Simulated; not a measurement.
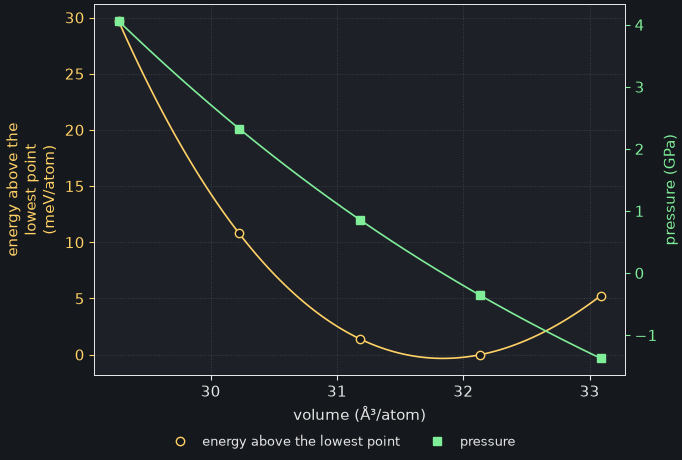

Calculation (development build): equation of state of a cubic crystal from periodic Kohn-Sham density functional theory without spin, third-order Birch-Murnaghan fit to the free energies; pressure corrected for the finite basis. Level: HSE06, no spin-orbit coupling.

structure type fcc; atoms in cell 1; space group number 225; lattice centring face-centred primitive; k mesh 6×6×6; occupation method Fermi–Dirac; occupation width 0.1 eV; wave cutoff 420 eV; datasets soft-1 PAW; density tolerance 1e-10 eV; bands 11; density cutoff ratio 4; search for lower states default; exchange singularity regularized.

Caption: Energy above the lowest point and pressure against volume for Pb, space group Fm-3m (No. 225) (one of a set of cubic test structures, which need not be the stable phase).

A third-order Birch–Murnaghan fit gives V0 = 31.84 Å³/atom, B0 = 39.4 GPa and B′ = 4.9. The energy above the lowest point is 29.7 meV/atom at volume 29.27 Å³/atom and 5.2 meV/atom at 33.09 Å³/atom; the lowest computed point is at volume 32.13 Å³/atom (0.0 meV/atom). The pressure falls from 4.061 GPa at volume 29.27 Å³/atom to −1.376 GPa at 33.09 Å³/atom, and changes sign near 31.85 Å³/atom.

Note: modest k-mesh, values are not fully converged in k; no spin-orbit coupling with 6p elements.
